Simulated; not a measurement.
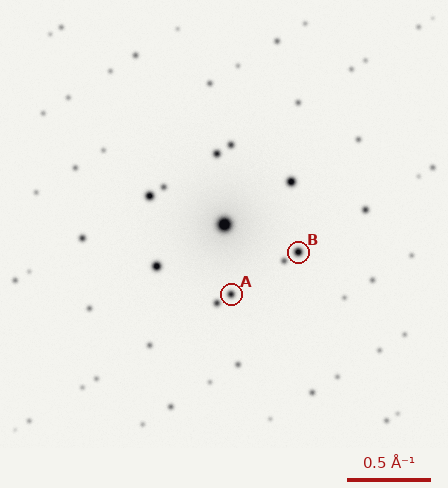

Simulated selected-area electron diffraction pattern (120 kV, kinematic approximation, thin crystal, B = 0.5 Å² for all atoms). Two individuals of a reflection twin are superposed (a geometric construction: whether this twin forms is not tested; the second individual is smaller and so fainter). Crystal: Si, space group P6_3/mmc (No. 194), a = 2.712 Å, c = 4.573 Å (hexagonal axes), zone axis [101]. Structure: the geometry relaxed with DFT, RPBE, plane waves (420 eV) with PAW, scalar-relativistic; the starting structure was generated, so it need not be a known form of this composition.

In the first individual spot A is 0 -1 0 and spot B is 1 -1 -1.

Q: Find the twin plane.

A: (10-1). The spot positions of the combined pattern are mirror-symmetric about the row through 1 0 -1 (d = 2.089 Å), which both individuals share, while a single individual has only symmetry 2mm without that mirror line. Friedel's law adds a mirror line at right angles, along which no low-index reflection lies.

Q: Which other reflections coincide?

A: Within the frame only the reflections of the common row coincide.

The RPBE relaxation behind this (2 atoms in its input) took 4.8 s of wall time on 2 threads (processor not recorded). The program was a development build.
